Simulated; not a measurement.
## Run report: Al3GaN4, geometry relaxation (part 2 of 2)

Continued. System: Al3GaN4 (8 atoms in the cell). Method: DFT, r2SCAN+rVV10, plane waves, PAW, no spin polarisation; cutoff 500 eV, 6×6×6 k-mesh, Fermi–Dirac smearing of 0.03 eV. The structure was built on a prototype by a generator; it need not be a known phase. The geometry comes from this level: PBEsol.

Geometry of the input (Å; fractional positions):
```
-2.6418  2.6418  2.6418
2.6418  -2.6418  2.6418
2.6418  2.6418  -2.6418
Al 0.0000  0.5000  0.5000
Al 0.5000  0.0000  0.5000
Al 0.5000  0.5000  0.0000
Ga 0.0000  0.0000  0.0000
N  0.4114  0.0000  0.0000
N  0.0000  0.4114  -0.0000
N  -0.0000  -0.0000  0.4114
N  0.5886  0.5886  0.5886
```

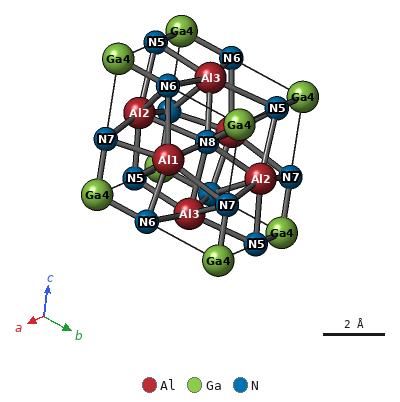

The geometry at step 3 of the log (ball-and-stick view of the cell of the calculation, seen slightly off an axis; atoms are numbered from 1 in the order of the input).

**Output, continued**
```
  k-point 0: bands = ["-7.0768", "-4.2394", "-4.2394", "-4.2394", "-2.9498", "-2.9498", "-1.3157", "-1.3157", "-1.3157", "4.9661", "4.9661", "4.9661", "5.1932", "5.1932", "5.1932", "6.2563", "9.4453", "9.4453", "10.6559", "10.6559", "10.6559", "12.8524", "13.6224", "13.6224", "18.0922", "20.5079", "20.5079", "20.5079", "22.0412"]
  k-point 1: bands = ["-6.8582", "-4.3115", "-4.2688", "-4.2082", "-2.9564", "-2.9524", "-1.6568", "-1.5384", "-1.3499", "4.4241", "4.5319", "4.6731", "5.2398", "5.8190", "6.0047", "7.3660", "9.3187", "9.4306", "10.0484", "10.4041", "10.6975", "13.7780", "13.7784", "14.1054", "17.9665", "19.3886", "19.6116", "20.1035", "21.7462"]
  k-point 2: bands = ["-6.2451", "-4.6212", "-4.3270", "-4.1319", "-2.9690", "-2.9575", "-2.4201", "-1.8910", "-1.4125", "3.9143", "4.1200", "4.9401", "5.6982", "6.8534", "7.2638", "7.6393", "8.4442", "9.0268", "10.3382", "10.4606", "10.7220", "14.3120", "14.9406", "15.3442", "17.7319", "18.0714", "18.3529", "18.8768", "20.6794"]
  k-point 15: bands = ["-4.7848", "-4.7848", "-4.7848", "-3.3662", "-3.0349", "-3.0349", "-2.6123", "-2.6123", "-2.6123", "2.4049", "2.4049", "4.0387", "7.5535", "7.5535", "7.5535", "9.6048", "9.6048", "9.6048", "11.0776", "11.0776", "11.0776", "15.8158", "15.8158", "15.8158", "18.0887", "18.0887", "18.0887", "18.9816", "19.1169"]
--- Relaxed structure (3 steps of the walk, 3 accepted, 1 SCFs on fresh bases) ---
  F+E_penalty+E_count = -6947.59977101 eV   max|allowed force component| = 4.894e-4 eV/Å   (the final SCF, on the basis selected at the relaxed cell)
  cell:  # Å, volume = 73.2992 Å³
    - [-2.6364109315284385, 2.6364109315284385, 2.6364109315284385]
    - [2.6364109315284385, -2.6364109315284385, 2.6364109315284385]
    - [2.6364109315284385, 2.6364109315284385, -2.6364109315284385]
  atoms:
    - { symbol: Al, position: [3.591085228187264e-20, 0.5, 0.5] }
    - { symbol: Al, position: [0.5, 2.5650608772766184e-20, 0.5] }
    - { symbol: Al, position: [0.5, 0.5, 1.0260243509106493e-20] }
    - { symbol: Ga, position: [3.5910852281872653e-20, 2.565060877276622e-20, 1.0260243509106525e-20] }
    - { symbol: N, position: [0.4099655572980096, 0.0, 0.0] }
    - { symbol: N, position: [0.0, 0.4099655572980096, 0.0] }
    - { symbol: N, position: [0.0, 0.0, 0.4099655572980096] }
    - { symbol: N, position: [0.5900344427019903, 0.5900344427019903, 0.5900344427019903] }
```

**File rho_z.tsv**
```
# z_ang	rho[e/angstrom^3]
# format = dft-planar-average/11
# lattice	-2.636410932	2.636410932	2.636410932
# lattice	2.636410932	-2.636410932	2.636410932
# lattice	2.636410932	2.636410932	-2.636410932
# sites	8
# site	13	2.636410932	0.000000000	0.000000000
# site	13	0.000000000	2.636410932	0.000000000
# site	13	0.000000000	0.000000000	2.636410932
# site	31	0.000000000	0.000000000	0.000000000
# site	7	-1.080837677	1.080837677	1.080837677
# site	7	1.080837677	-1.080837677	1.080837677
# site	7	1.080837677	1.080837677	-1.080837677
# site	7	1.555573255	1.555573255	1.555573255
0.000000	1.467746e0
0.114160	1.388458e0
0.228320	1.187781e0
0.342480	9.463797e-1
0.456640	7.317348e-1
0.570800	5.713366e-1
0.684960	4.628061e-1
0.799120	3.934092e-1
0.913280	3.515614e-1
1.027439	3.300868e-1
1.141599	3.251866e-1
1.255759	3.340935e-1
1.369919	3.531716e-1
1.484079	3.775159e-1
1.598239	4.024425e-1
1.712399	4.254732e-1
1.826559	4.465861e-1
1.940719	4.663908e-1
2.054879	4.840432e-1
2.169039	4.967951e-1
2.283199	5.015052e-1
2.397359	4.967951e-1
2.511519	4.840432e-1
2.625679	4.663908e-1
2.739839	4.465861e-1
2.853999	4.254732e-1
2.968158	4.024425e-1
3.082318	3.775159e-1
3.196478	3.531716e-1
3.310638	3.340935e-1
3.424798	3.251866e-1
3.538958	3.300868e-1
3.653118	3.515614e-1
3.767278	3.934092e-1
3.881438	4.628061e-1
3.995598	5.713366e-1
4.109758	7.317348e-1
4.223918	9.463797e-1
4.338078	1.187781e0
4.452238	1.388458e0
```

**File v_z.tsv**
```
# z_ang	v_es[eV]	v_tot[eV]
# format = dft-planar-average/11
# xc	r2scan
# density_cutoff_ev	2500
# datasets	Al=:simpson_from_first_knot:soft:shift=0	Ga=:simpson_from_first_knot:soft:shift=0	N=:simpson_from_first_knot:soft:shift=0
# lattice	-2.636410932	2.636410932	2.636410932
# lattice	2.636410932	-2.636410932	2.636410932
# lattice	2.636410932	2.636410932	-2.636410932
# sites	8
# site	13	2.636410932	0.000000000	0.000000000
# site	13	0.000000000	2.636410932	0.000000000
# site	13	0.000000000	0.000000000	2.636410932
# site	31	0.000000000	0.000000000	0.000000000
# site	7	-1.080837677	1.080837677	1.080837677
# site	7	1.080837677	-1.080837677	1.080837677
# site	7	1.080837677	1.080837677	-1.080837677
# site	7	1.555573255	1.555573255	1.555573255
0.000000	-5.248325e-1	-1.465267e1
0.114160	-2.808930e-1	-1.434632e1
0.228320	4.298606e-1	-1.349400e1
0.342480	1.539206e0	-1.217069e1
0.456640	2.934302e0	-1.041195e1
0.570800	4.474344e0	-8.368603e0
0.684960	6.005407e0	-6.321163e0
0.799120	7.360861e0	-4.546459e0
0.913280	8.361110e0	-3.223456e0
1.027439	8.835165e0	-2.494895e0
1.141599	8.732226e0	-2.455883e0
1.255759	8.086618e0	-3.081285e0
1.369919	7.046341e0	-4.168217e0
1.484079	5.871201e0	-5.459478e0
1.598239	4.792474e0	-6.754659e0
1.712399	3.957742e0	-7.913621e0
1.826559	3.361863e0	-8.919678e0
1.940719	2.928572e0	-9.752080e0
2.054879	2.617516e0	-1.037402e1
2.169039	2.426970e0	-1.079258e1
2.283199	2.362634e0	-1.095290e1
2.397359	2.426970e0	-1.079258e1
2.511519	2.617516e0	-1.037402e1
2.625679	2.928572e0	-9.752080e0
2.739839	3.361863e0	-8.919678e0
2.853999	3.957742e0	-7.913621e0
2.968158	4.792474e0	-6.754659e0
3.082318	5.871201e0	-5.459478e0
3.196478	7.046341e0	-4.168217e0
3.310638	8.086618e0	-3.081285e0
3.424798	8.732226e0	-2.455883e0
3.538958	8.835165e0	-2.494895e0
3.653118	8.361110e0	-3.223456e0
3.767278	7.360861e0	-4.546459e0
3.881438	6.005407e0	-6.321163e0
3.995598	4.474344e0	-8.368603e0
4.109758	2.934302e0	-1.041195e1
4.223918	1.539206e0	-1.217069e1
4.338078	4.298606e-1	-1.349400e1
4.452238	-2.808930e-1	-1.434632e1
```

**Trajectory as extended XYZ (Å, eV, eV/Å), 4 frames, from step=1 to step=4**
```
8
Lattice="-2.6418 2.6418 2.6418 2.6418 -2.6418 2.6418 2.6418 2.6418 -2.6418" Properties=species:S:1:pos:R:3:forces:R:3 step=1 energy=-6947.59443 pressure_GPa=-1.75
Al    2.6418    0.0000    0.0000    0.0000   0.0000   0.0000
Al    0.0000    2.6418    0.0000    0.0000   0.0000   0.0000
Al    0.0000    0.0000    2.6418    0.0000   0.0000   0.0000
Ga    0.0000    0.0000    0.0000    0.0000   0.0000   0.0000
N    -1.0869    1.0869    1.0869    0.1256  -0.1256  -0.1256
N     1.0869   -1.0869    1.0869   -0.1256   0.1256  -0.1256
N     1.0869    1.0869   -1.0869   -0.1256  -0.1256   0.1256
N     1.5549    1.5549    1.5549    0.1256   0.1256   0.1256
8
Lattice="-2.6392 2.6392 2.6392 2.6392 -2.6392 2.6392 2.6392 2.6392 -2.6392" Properties=species:S:1:pos:R:3:forces:R:3 step=2 energy=-6947.59875 pressure_GPa=-0.85
Al    2.6392    0.0000    0.0000    0.0000   0.0000   0.0000
Al    0.0000    2.6392    0.0000    0.0000   0.0000   0.0000
Al    0.0000    0.0000    2.6392    0.0000   0.0000   0.0000
Ga    0.0000    0.0000    0.0000    0.0000   0.0000   0.0000
N    -1.0835    1.0835    1.0835    0.0539  -0.0539  -0.0539
N     1.0835   -1.0835    1.0835   -0.0539   0.0539  -0.0539
N     1.0835    1.0835   -1.0835   -0.0539  -0.0539   0.0539
N     1.5557    1.5557    1.5557    0.0539   0.0539   0.0539
8
Lattice="-2.6364 2.6364 2.6364 2.6364 -2.6364 2.6364 2.6364 2.6364 -2.6364" Properties=species:S:1:pos:R:3:forces:R:3 step=3 energy=-6947.59994 pressure_GPa=0.03
Al    2.6364    0.0000    0.0000    0.0000   0.0000   0.0000
Al    0.0000    2.6364    0.0000    0.0000   0.0000   0.0000
Al    0.0000    0.0000    2.6364    0.0000   0.0000   0.0000
Ga    0.0000    0.0000    0.0000    0.0000   0.0000   0.0000
N    -1.0808    1.0808    1.0808   -0.0005   0.0005   0.0005
N     1.0808   -1.0808    1.0808    0.0005  -0.0005   0.0005
N     1.0808    1.0808   -1.0808    0.0005   0.0005  -0.0005
N     1.5556    1.5556    1.5556   -0.0005  -0.0005  -0.0005
8
Lattice="-2.6364 2.6364 2.6364 2.6364 -2.6364 2.6364 2.6364 2.6364 -2.6364" Properties=species:S:1:pos:R:3:forces:R:3 step=4 energy=-6947.59977 pressure_GPa=0.03
Al    2.6364    0.0000    0.0000    0.0000   0.0000   0.0000
Al    0.0000    2.6364    0.0000    0.0000   0.0000   0.0000
Al    0.0000    0.0000    2.6364    0.0000   0.0000   0.0000
Ga    0.0000    0.0000    0.0000    0.0000   0.0000   0.0000
N    -1.0808    1.0808    1.0808   -0.0005   0.0005   0.0005
N     1.0808   -1.0808    1.0808    0.0005  -0.0005   0.0005
N     1.0808    1.0808   -1.0808    0.0005   0.0005  -0.0005
N     1.5556    1.5556    1.5556   -0.0005  -0.0005  -0.0005
```

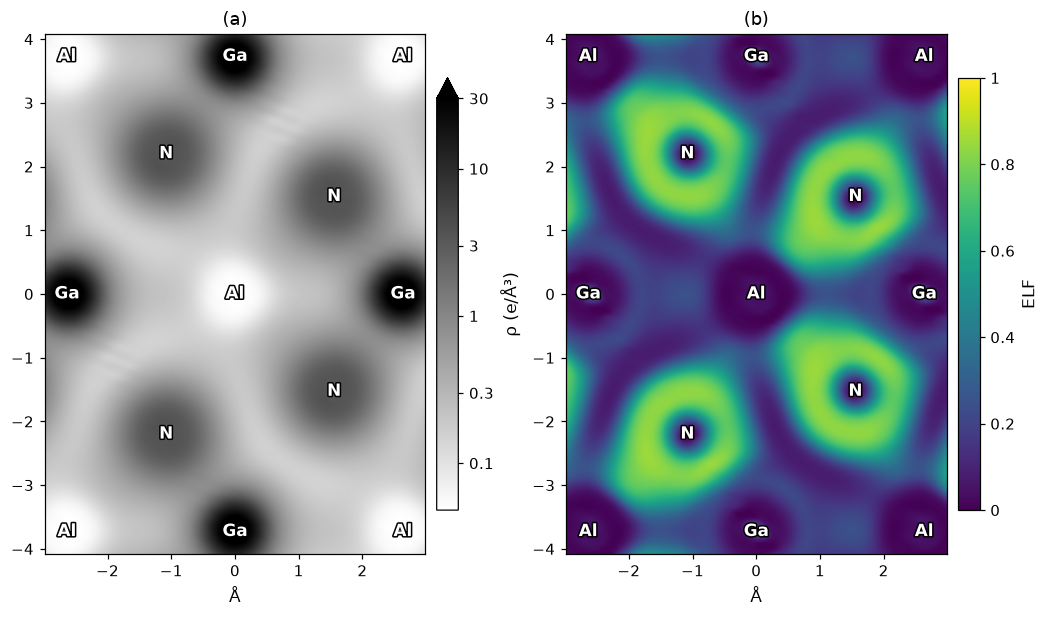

(a) valence electron density; (b) ELF on the (11̄0) plane of the conventional cell. Atoms in the plane: Al, Ga and N. Ga–N (1.87 Å): the density is about 0.88 e/Å³ at the midpoint; the ELF is about 0.50 at the midpoint. Al–N (2.18 Å): ρ at the midpoint is about 0.44 e/Å³; the ELF is about 0.80 at the midpoint. Away from the nuclei the density in this plane falls to 0.15 e/Å³ at its lowest. The fields are those of the smooth PAW valence density.

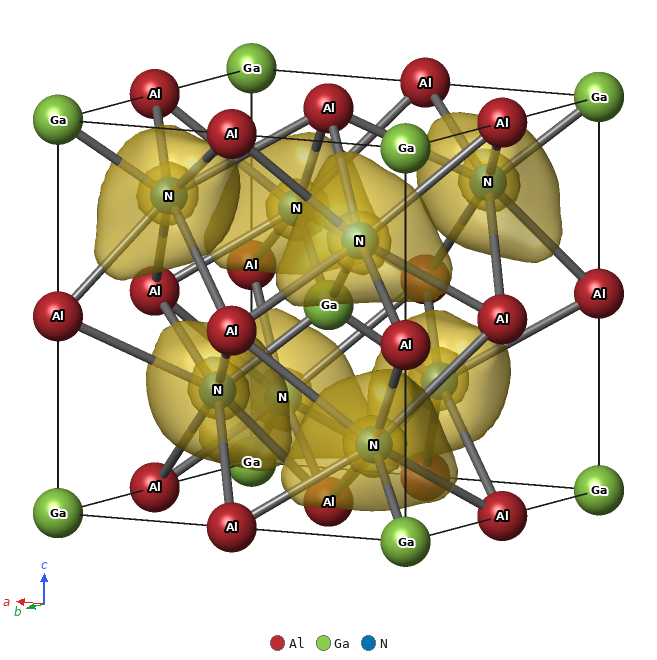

Isosurface of the ELF at 0.65 (yellow), seen at an oblique angle. Only the valence region is drawn (cores and ρ < 0.01 e/Å³ removed). Sticks mark near contacts. The outline is the cell set on symmetry axes. Values along some short contacts: Ga–N (1.87 Å): the ELF is about 0.50 at the midpoint. Al–N (2.18 Å): the ELF is about 0.80 at the midpoint.

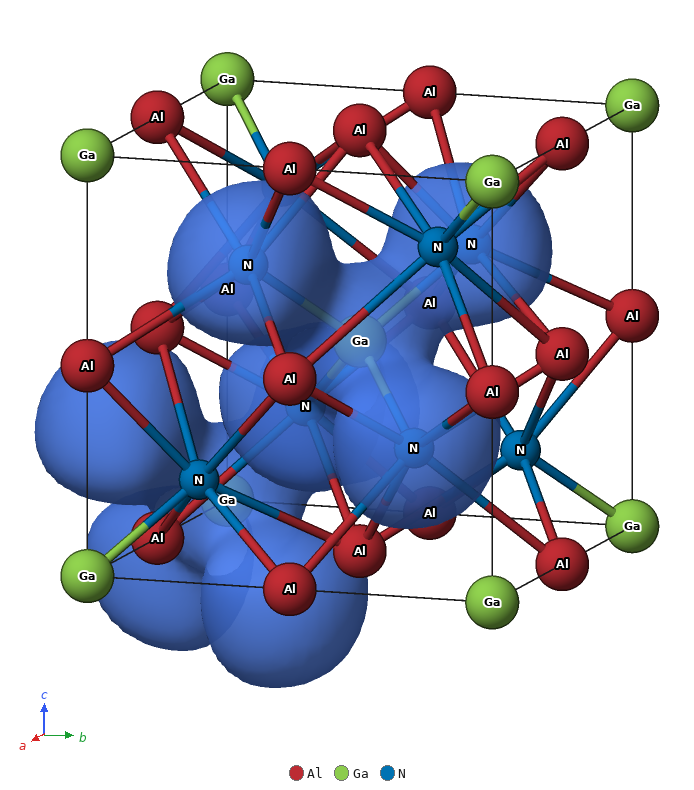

Isosurface of the valence electron density at 0.4 e/Å³ (blue), seen slightly off an axis. Sticks mark near contacts. The outline is the cell set on symmetry axes. At this value the density breaks into separate islands; it holds about 75 % of the electrons treated as valence (semicore included). It is pinched off along the Al–N (2.18 Å) and Al–N (2.45 Å) contacts. On the grid the lowest density along these lines, outside the cores, is 0.82 e/Å³ (Ga–N, 1.87 Å), 0.32 e/Å³ (Al–N, 2.18 Å) and 0.18 e/Å³ (Al–N, 2.45 Å).

Timing: the r2SCAN+rVV10 relaxation behind this (8 atoms in its input) took 14 s on 4 threads of Arm Neoverse V1, with a peak memory of 0.64 GiB. Launch command: `dft run input.yaml --threads 4 --pin off --max-ram 4608MiB --backend cpu --events-out ev --progress --plain --runs-dir out`. The host was shared, and the program was a development build.
